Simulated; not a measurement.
# Two runs on ZnSe

System: ZnSe (Fm-3m, 2 atoms in the cell).
Method of the first run: DFT with r2SCAN, PAW plane waves, no spin polarisation.

The structure is a generated one, with these elements put on the sites of a known structure type; it need not be a known phase. Text and figures count atoms from 1; the logs count them from 0 in places.

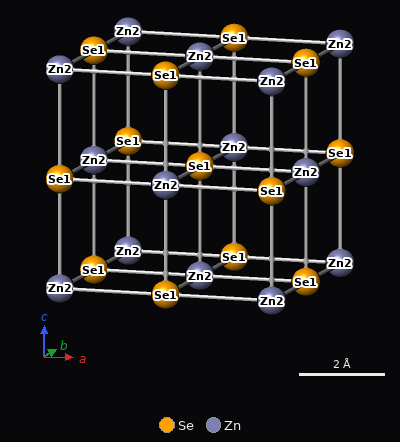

**Figure 1.** The structure as given in the input (ball-and-stick view of the cell 4 times as large as that of the calculation, set on its symmetry axes, seen slightly off an axis; atoms are numbered from 1 in the order of the input).

## The input, the first run
```yaml
crystal:
  lattice:
    - [0.0, 2.644008, 2.644008]
    - [2.644008, 0.0, 2.644008]
    - [2.644008, 2.644008, 0.0]
  atoms:
    - { symbol: Se, position: [0.5, 0.5, 0.5] }
    - { symbol: Zn, position: [0.0, 0.0, 0.0] }
  symmetry: { tolerance: 0.0003 }
kpoints:
  mp_grid: { grid: [6, 6, 6], shift: [0, 0, 0] }
magnetization:
  spin_polarized: false
scf:
  occupations: { method: fermi_dirac }
hamiltonian:
  pseudopotentials: { kind: paw }
  xc: r2scan
basis:
  ecutwfc: 500
output:
  forces: true
  stress: true
  eigenvalues: true
```

Command:
```bash
dft run input.yaml --threads 1 --pin off --max-ram 2560MiB --backend cpu --events-out ev --progress --plain --runs-dir out
```

Hardware: 1 thread of Arm Neoverse V1, 24 GiB of memory available, shared host.

## Output, shortened to warnings, some set-up lines, iterations and results (the first run)
```
Basis set: ecut = 500 eV, 941 PW (Γ), exchange–correlation on 120×120×120 points (64 copies of the dense FFT grid, shifted against one another)
Symmetry: 48 space group operations
k-points: 16 of 216
Initial density: superposition of atomic densities (neutral atoms: chi_scale 0, normalization atom), corrected by the library's trained network
[...]
SCF iter   1: F=—  HF=-8804.859386 eV  |F-HF|=—  |Δ(HF+E_count)|=         —  Δρ=1.79e-2  dr2=6.09e-2  dr2_τ=5.42e-3  ethr=1.77e-3  ⟨swp⟩=5.0  Hψ=1416  notcnv=0
SCF iter   2: F=—  HF=-8804.862387 eV  |F-HF|=—  |Δ(HF+E_count)|=   3.00e-3  Δρ=2.99e-3  dr2=4.33e-3  dr2_τ=2.67e-4  ethr=2.17e-4  ⟨swp⟩=2.1  Hψ=616  notcnv=0
SCF iter   3: F=—  HF=-8804.860612 eV  |F-HF|=—  |Δ(HF+E_count)|=   1.77e-3  Δρ=3.74e-3  dr2=2.28e-3  dr2_τ=2.78e-5  ethr=1.55e-5  ⟨swp⟩=2.0  Hψ=463  notcnv=0
SCF iter   4: F=—  HF=-8804.860561 eV  |F-HF|=—  |Δ(HF+E_count)|=   5.08e-5  Δρ=1.53e-3  dr2=4.95e-4  dr2_τ=6.57e-6  ethr=8.14e-6  ⟨swp⟩=2.0  Hψ=571  notcnv=0
SCF iter   5: F=—  HF=-8804.860521 eV  |F-HF|=—  |Δ(HF+E_count)|=   4.00e-5  Δρ=3.21e-4  dr2=1.83e-5  dr2_τ=1.19e-7  ethr=1.77e-6  ⟨swp⟩=2.2  Hψ=452  notcnv=0
SCF iter   6: F=—  HF=-8804.860521 eV  |F-HF|=—  |Δ(HF+E_count)|=   1.89e-7  Δρ=4.92e-5  dr2=4.20e-7  dr2_τ=3.10e-9  ethr=6.53e-8  ⟨swp⟩=2.9  Hψ=432  notcnv=0
SCF iter   7: F=-8804.860522 eV  HF=-8804.860522 eV  |F-HF|=3.41e-9  |Δ(HF+E_count)|=   1.14e-7  Δρ=3.33e-6  dr2=2.07e-9  dr2_τ=2.31e-11  ethr=3.57e-10  ⟨swp⟩=5.3  Hψ=1307  …
SCF 1 converged in 7 iterations: F = -8804.860522 eV  dr2 = 2.07e-9
SCF converged after 7 iterations
Free energy (F): -8804.860522 eV
Harris-Foulkes:  -8804.860522 eV  (|F-HF|=3.41e-9)
Internal energy: -8804.851311 eV  (E = F + TS)
E sigma→0 (E₀):  -8804.855916 eV
Entropy (-TS):   -0.009210 eV (-4.605 meV/atom)
Fermi energy:    9.818494 eV
--- Per-component energies (eV) ---
  E_band       = -320.266535
  E_kinetic    = 250.467248
  E_local      = -3786.762200  (includes V_loc(G=0)·N_el)
  E_nonlocal   = 24.846522
  E_hartree    = 1774.952135
  E_xc         = -222.171736
  E_vxc        = -158.822328  (∫ρ·V_xc dr)
  E_paw        = -3777.509483  (= ΣΔE_a)
  E_vpaw       = -207.659775  (= ΣTr[D̂ρ^β])
  E_aug_tail   = -0.000251  (compensation charges beyond the density's cutoff)
  E_vtau       = 7.761788  (kinetic-family band-sum trace: ∫τ·v_τ [+ j·A + Jᵃ·Aᵃ] dr)
  E_ewald      = -3066.726158
  E_core_change = -1.947389  (= ΣΔE_core)
  E_smearing   = -0.009210  (= −TS)
  E_closure    = -0.000000  (closes the sum)
  Σ components = -8804.860522   (vs F -8804.860522, Δ=0.00e0)
--- Forces (eV/Å), atoms counted from 1 ---
  atom   1  Se     0.00000000     0.00000000     0.00000000
  atom   2  Zn    -0.00000000     0.00000000     0.00000000
  max |Σ_I F_I| component: 1.65e-29 eV/Å
--- Stress (GPa, compression-positive) ---
        1.447051      -0.000000       0.000000
        0.000000       1.447051       0.000000
       -0.000000       0.000000       1.447051
  P = ⅓ Tr σ = 1.4471 GPa (14.471 kbar)
```

The input of the second run differs as follows (lines with − go, lines with + come):
```diff
-  mp_grid: { grid: [6, 6, 6], shift: [0, 0, 0] }
+  mp_grid: { grid: [2, 2, 2], shift: [0, 0, 0] }
```

What does this change do to the results?

The free energy of the second run is 995.0 meV per atom higher, which measures how much it depends on this numerical setting. The pressure goes from 1.45 to 11.22 GPa. The number of SCF iterations is the same. The irreducible k-points go from 16 to 3.

## Output, shortened to warnings, some set-up lines, iterations and results (the second run)
```
Basis set: ecut = 500 eV, 941 PW (Γ), exchange–correlation on 120×120×120 points (64 copies of the dense FFT grid, shifted against one another)
Symmetry: 48 space group operations
k-points: 3 of 8
Initial density: superposition of atomic densities (neutral atoms: chi_scale 0, normalization atom), corrected by the library's trained network
[...]
SCF iter   1: F=—  HF=-8802.835109 eV  |F-HF|=—  |Δ(HF+E_count)|=         —  Δρ=9.92e-3  dr2=5.88e-2  dr2_τ=5.04e-3  ethr=1.77e-3  ⟨swp⟩=5.0  Hψ=242  notcnv=0
SCF iter   2: F=—  HF=-8802.873661 eV  |F-HF|=—  |Δ(HF+E_count)|=   3.86e-2  Δρ=1.19e-2  dr2=2.42e-2  dr2_τ=2.52e-4  ethr=2.10e-4  ⟨swp⟩=2.0  Hψ=114  notcnv=0
SCF iter   3: F=—  HF=-8802.869911 eV  |F-HF|=—  |Δ(HF+E_count)|=   3.75e-3  Δρ=3.16e-3  dr2=4.35e-3  dr2_τ=5.54e-5  ethr=8.65e-5  ⟨swp⟩=2.0  Hψ=88  notcnv=0
SCF iter   4: F=—  HF=-8802.870491 eV  |F-HF|=—  |Δ(HF+E_count)|=   5.80e-4  Δρ=1.17e-3  dr2=3.66e-4  dr2_τ=4.78e-6  ethr=1.55e-5  ⟨swp⟩=1.7  Hψ=88  notcnv=0
SCF iter   5: F=—  HF=-8802.870546 eV  |F-HF|=—  |Δ(HF+E_count)|=   5.55e-5  Δρ=2.64e-4  dr2=1.16e-5  dr2_τ=2.50e-7  ethr=1.31e-6  ⟨swp⟩=2.7  Hψ=104  notcnv=0
SCF iter   6: F=—  HF=-8802.870539 eV  |F-HF|=—  |Δ(HF+E_count)|=   7.37e-6  Δρ=3.46e-5  dr2=2.46e-7  dr2_τ=1.80e-8  ethr=4.14e-8  ⟨swp⟩=2.7  Hψ=83  notcnv=0
SCF iter   7: F=-8802.870539 eV  HF=-8802.870539 eV  |F-HF|=3.07e-9  |Δ(HF+E_count)|=   5.66e-8  Δρ=5.22e-6  dr2=4.99e-9  dr2_τ=1.12e-10  ethr=3.57e-10  ⟨swp⟩=5.0  Hψ=224  …
SCF 1 converged in 7 iterations: F = -8802.870539 eV  dr2 = 4.99e-9
SCF converged after 7 iterations
Free energy (F): -8802.870539 eV
Harris-Foulkes:  -8802.870539 eV  (|F-HF|=3.07e-9)
Internal energy: -8802.732231 eV  (E = F + TS)
E sigma→0 (E₀):  -8802.801385 eV
Entropy (-TS):   -0.138308 eV (-69.154 meV/atom)
Fermi energy:    9.507299 eV
--- Per-component energies (eV) ---
  E_band       = -318.784232
  E_kinetic    = 253.244274
  E_local      = -3782.263716  (includes V_loc(G=0)·N_el)
  E_nonlocal   = 19.524926
  E_hartree    = 1770.716754
  E_xc         = -223.330735
  E_vxc        = -160.696625  (∫ρ·V_xc dr)
  E_paw        = -3771.949937  (= ΣΔE_a)
  E_vpaw       = -198.125299  (= ΣTr[D̂ρ^β])
  E_aug_tail   = -0.000251  (compensation charges beyond the density's cutoff)
  E_vtau       = 8.099302  (kinetic-family band-sum trace: ∫τ·v_τ [+ j·A + Jᵃ·Aᵃ] dr)
  E_ewald      = -3066.726158
  E_core_change = -1.947389  (= ΣΔE_core)
  E_smearing   = -0.138308  (= −TS)
  E_closure    = -0.000000  (closes the sum)
  Σ components = -8802.870539   (vs F -8802.870539, Δ=0.00e0)
--- Forces (eV/Å), atoms counted from 1 ---
  atom   1  Se     0.00000000     0.00000000     0.00000000
  atom   2  Zn     0.00000000     0.00000000    -0.00000000
  max |Σ_I F_I| component: 2.85e-26 eV/Å
--- Stress (GPa, compression-positive) ---
       11.222870      -0.000000       0.000000
       -0.000000      11.222870       0.000000
       -0.000000       0.000000      11.222870
  P = ⅓ Tr σ = 11.2229 GPa (112.229 kbar)
```

## The two runs side by side

| quantity | the first run | the second run |
| --- | --- | --- |
| outcome | converged | converged |
| free energy per atom (eV) | −4402.4303 | −4401.4353 |
| energy per atom, smearing taken to zero (eV) | −4402.4280 | −4401.4007 |
| pressure (GPa) | 1.45 | 11.22 |
| largest force (eV/Å) | 0.000 | 0.000 |
| SCF iterations | 7 | 7 |
| irreducible k-points | 16 | 3 |
| plane waves at Γ | 941 | 941 |
| wall time (shared host) | 2.6 s | 1.7 s |

For the second run: These settings are looser than, or depart from, a standard set-up, so the numbers are not reference values for this system.
